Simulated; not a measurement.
## Energy of Co along an even scaling of the cell

System: Co (P6/mmm, 3 atoms in the cell).
Method: DFT, RPBE, plane waves (420 eV) with PAW, scalar-relativistic, no spin polarisation.

The 5 runs differ only in the geometry, by an even scaling of the cell at fixed fractional positions.

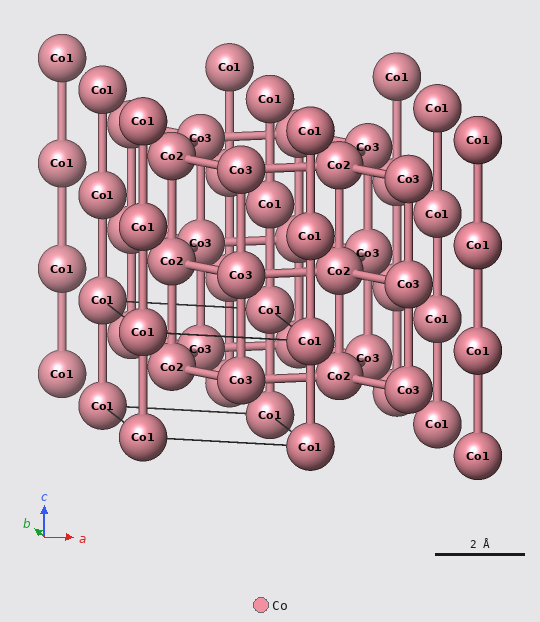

Figure 1. The structure of run 3 (ball-and-stick view of the cell of the calculation, repeated 2 × 2 × 3, seen slightly off an axis; atoms are numbered from 1 in the order of the input).

**Input of run 3**
```yaml
crystal:
  lattice:
    - [3.940857606, 0.0, 0.0]
    - [-1.970428803, 3.4128827994, 0.0]
    - [0.0, 0.0, 2.4167129758]
  atoms:
    - { symbol: Co, position: [0.0, 0.0, 0.0] }
    - { symbol: Co, position: [0.3333333333, 0.6666666667, 0.5] }
    - { symbol: Co, position: [0.6666666667, 0.3333333333, 0.5] }
hamiltonian:
  xc: rpbe
  pseudopotentials:
    kind: paw
    paw:
      Co: "pseudopotentials/Co.paw"
basis:
  ecutwfc: 420
  fft_grid_basis: typed
kpoints:
  mp_grid: { grid: [12, 12, 17], shift: [0, 0, 0] }
magnetization:
  spin_polarized: false
scf:
  occupations: { method: fermi_dirac, width: 0.1 }
output:
  stress: true
```

Lattice vectors (Å) and fractional positions of run 3:
```
   3.940858    0.000000    0.000000
  -1.970429    3.412883    0.000000
   0.000000    0.000000    2.416713
Co  0.000000  0.000000  0.000000
Co  0.333333  0.666667  0.500000
Co  0.666667  0.333333  0.500000
```

Run 2 differs from it as follows:
```diff
-    - [3.940857606, 0.0, 0.0]
-    - [-1.970428803, 3.4128827994, 0.0]
-    - [0.0, 0.0, 2.4167129758]
+    - [3.8328340733, 0.0, 0.0]
+    - [-1.9164170367, 3.3193316759, 0.0]
+    - [0.0, 0.0, 2.3504680365]
```

**Results, with one run withheld**

```tsv
run	volume per atom (Å³)	free energy per atom, from the lowest run given (meV)	pressure (GPa)
1	9.535	136.79	38.10
2	9.968	?	?
3	10.835	0.00	0.02
4	11.701	40.84	−14.02
5	12.135	85.64	−18.90
```

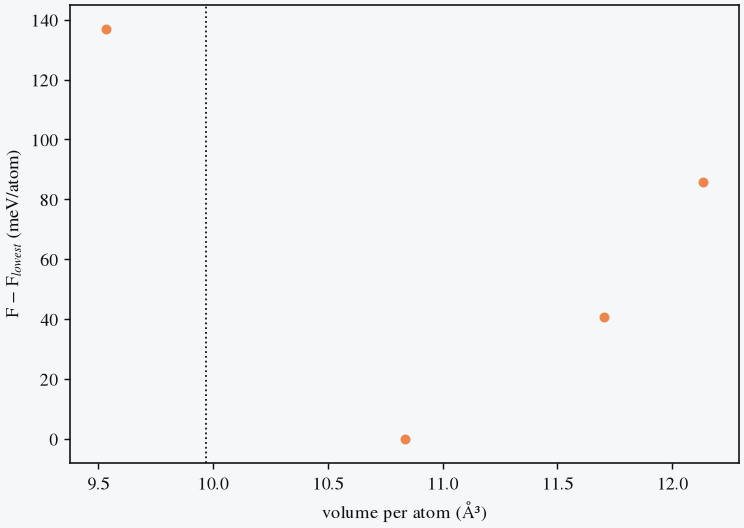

Figure 2. Free energy per atom of the runs given; the dotted line marks run 2.

Fit the runs given and predict run 2.

A quadratic polynomial in V^(−2/3) (the Birch–Murnaghan form), fitted to the 4 runs given, misses them by at most 0.72 meV per atom. With x = V^(−2/3) − 0.20250 Å⁻², it reads F = 1.1954 − 1183.4 x + 4.0202e+05 x² (meV per atom). At run 2 it gives 57.57 meV per atom, and the run itself gives 55.86. The slope of the fit gives a pressure −dF/dV of 22.20 GPa there, and the run prints 22.37 GPa. The two needn't agree exactly: the fit is approximate, and the printed stress carries an error of its own. The fit has its minimum at 10.855 Å³ per atom, where V d²F/dV² gives 219 GPa. Cell shape and fractional positions are held, so this is the stiffness under even scaling; the relaxed bulk modulus wasn't computed.

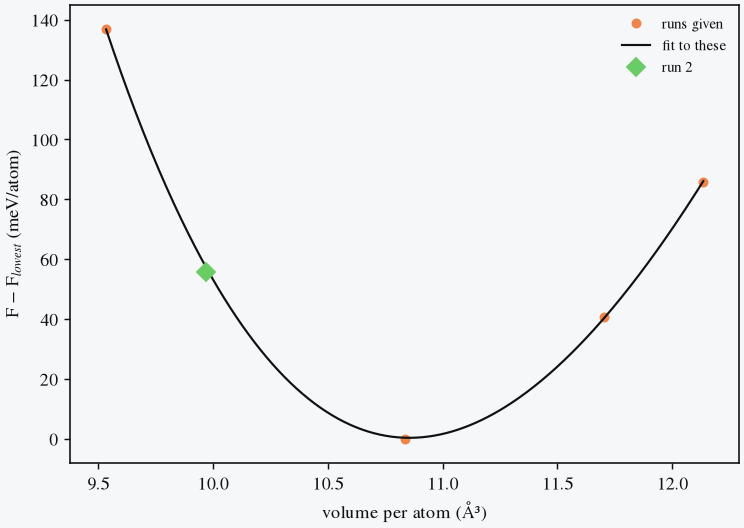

Figure 3. The fit and the withheld run.

**Output, shortened to warnings, some set-up lines, iterations and results (run 2)**
```
Basis set: ecut = 420 eV, 583 PW (Γ)
Symmetry: 24 space group operations
k-points: 171 of 2448
Initial density: superposition of atomic densities (neutral atoms: chi_scale 0, normalization atom), corrected by the library's trained network
[...]
SCF iter   1: F=—  HF=-15391.907922 eV  |F-HF|=—  |Δ(HF+E_count)|=         —  Δρ=3.34e-2  dr2=3.01e-1  ethr=1.77e-3  ⟨swp⟩=4.5  Hψ=16827  notcnv=0
SCF iter   2: F=—  HF=-15391.905372 eV  |F-HF|=—  |Δ(HF+E_count)|=   2.55e-3  Δρ=2.82e-2  dr2=2.24e-1  ethr=5.90e-4  ⟨swp⟩=1.0  Hψ=6669  notcnv=0
SCF iter   3: F=—  HF=-15391.901735 eV  |F-HF|=—  |Δ(HF+E_count)|=   3.64e-3  Δρ=8.91e-3  dr2=1.16e-2  ethr=4.39e-4  ⟨swp⟩=1.0  Hψ=5301  notcnv=0
SCF iter   4: F=—  HF=-15391.899797 eV  |F-HF|=—  |Δ(HF+E_count)|=   1.94e-3  Δρ=2.60e-3  dr2=8.79e-4  ethr=2.28e-5  ⟨swp⟩=2.1  Hψ=7612  notcnv=0
SCF iter   5: F=—  HF=-15391.899861 eV  |F-HF|=—  |Δ(HF+E_count)|=   6.40e-5  Δρ=6.56e-4  dr2=3.76e-5  ethr=1.72e-6  ⟨swp⟩=1.0  Hψ=5301  notcnv=0
SCF iter   6: F=—  HF=-15391.899867 eV  |F-HF|=—  |Δ(HF+E_count)|=   5.90e-6  Δρ=9.60e-5  dr2=7.05e-7  ethr=7.38e-8  ⟨swp⟩=2.1  Hψ=7628  notcnv=0
SCF iter   7: F=—  HF=-15391.899868 eV  |F-HF|=—  |Δ(HF+E_count)|=   9.62e-7  Δρ=4.05e-5  dr2=2.77e-7  ethr=1.96e-10  ⟨swp⟩=4.9  Hψ=21449  notcnv=0
SCF iter   8: F=-15391.899868 eV  HF=-15391.899868 eV  |F-HF|=9.04e-10  |Δ(HF+E_count)|=   7.86e-9  Δρ=5.00e-6  dr2=1.88e-9  ethr=1.96e-10  ⟨swp⟩=3.0  Hψ=19839  notcnv=0
SCF 1 converged in 8 iterations: F = -15391.899868 eV  dr2 = 1.88e-9
SCF converged after 8 iterations
Free energy (F): -15391.899868 eV
Harris-Foulkes:  -15391.899868 eV  (|F-HF|=9.04e-10)
Internal energy: -15391.622332 eV  (E = F + TS)
E sigma→0 (E₀):  -15391.761100 eV
Entropy (-TS):   -0.277536 eV (-92.512 meV/atom)
Fermi energy:    20.790309 eV
--- Per-component energies (eV) ---
  E_band       = -633.488407
  E_kinetic    = 1371.219069
  E_local      = -8157.496964  (includes V_loc(G=0)·N_el)
  E_nonlocal   = 1358.852302
  E_hartree    = 3439.963388
  E_xc         = -480.699935
  E_vxc        = -619.728894  (∫ρ·V_xc dr)
  E_paw        = -4560.098667  (= ΣΔE_a)
  E_vpaw       = -1466.262462  (= ΣTr[D̂ρ^β])
  E_aug_tail   = 0.000305  (compensation charges beyond the density's cutoff)
  E_ewald      = -8363.222870
  E_core_change = -0.138959  (= ΣΔE_core)
  E_smearing   = -0.277536  (= −TS)
  E_closure    = 0.000000  (closes the sum)
  Σ components = -15391.899868   (vs F -15391.899868, Δ=0.00e0)
--- Stress (GPa, compression-positive) ---
       22.713707       0.000000       0.000000
        0.000000      22.713707       0.000000
        0.000000       0.000000      21.670329
  P = ⅓ Tr σ = 22.3659 GPa (223.659 kbar)
```

Notes: The run has no spin polarisation, so a magnetic state may lie lower.

Cost: 5 timed runs behind this (RPBE equation of state; inputs of 3 atoms) needed 4.8 to 5.5 s of wall time each (median 4.8 s), on 2 threads (processor not recorded). The program was a development build.
